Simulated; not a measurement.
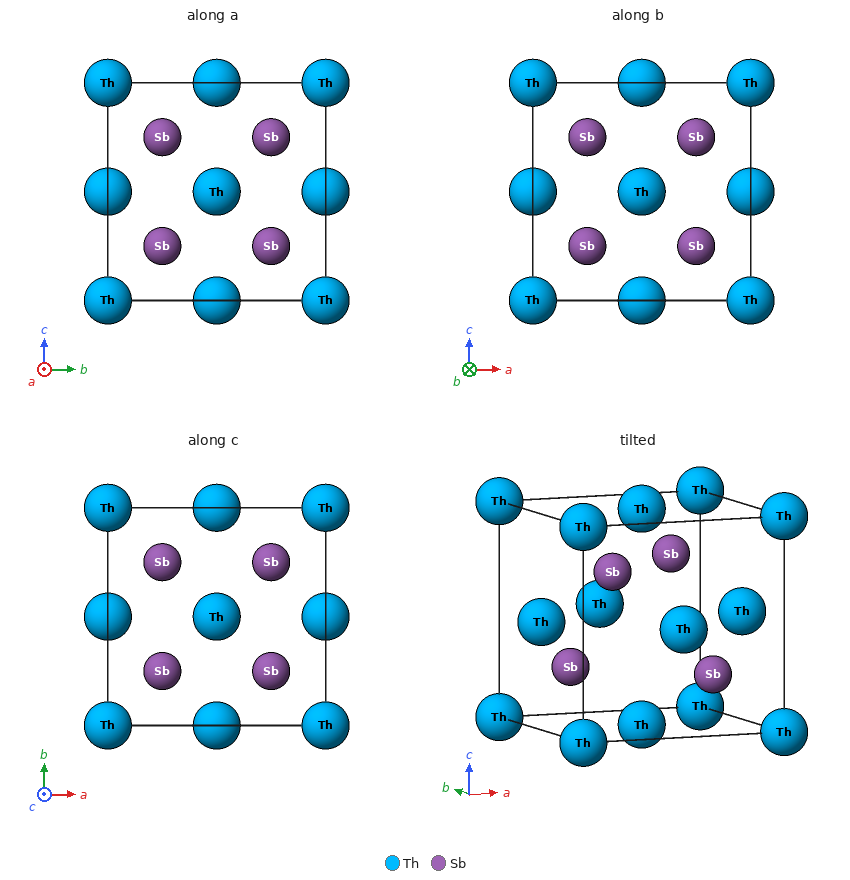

Shown here is a spheres-only view of the crystal, taken along the a axis, along the b axis, along the c axis and slightly off an axis. The wireframe shows the conventional unit cell.

Lattice parameters: a = 7.448 Å, b = 7.448 Å, c = 7.448 Å, α = 90.00°, β = 90.00°, γ = 90.00°. Put a along x and b in the xy plane.

> Convert the drawing into a POSCAR file.

```
Th Sb
1.0
     7.448    0.000    0.000
     0.000    7.448    0.000
     0.000    0.000    7.448
Th Sb
4 4
Direct
  0.0000 0.0000 0.0000
  0.0000 0.5000 0.5000
  0.5000 0.0000 0.5000
  0.5000 0.5000 0.0000
  0.2500 0.2500 0.7500
  0.2500 0.7500 0.2500
  0.7500 0.2500 0.2500
  0.7500 0.7500 0.7500
```

The model was built from a structure type filled with these elements by a generator (whether the compound takes this form wasn't checked). Earlier steps of the study may have refined or changed the cell and positions. It was run through an electronic-structure code as a DFT input.

At this level of theory the cell isn't at rest (stretched, at -5 GPa), so its distances can differ from those at equilibrium, the more so the softer the solid.

Run time: the PBE single point behind this (2 atoms in its input) needed 1.2 s on 2 threads of Arm Neoverse V1, with a peak memory of 0.33 GiB. Launch command: `dft run input.yaml --threads 2 --pin off --max-ram 3072MiB --backend cpu --events-out ev --progress --plain --runs-dir out`. The host was shared, and the program was a development build.
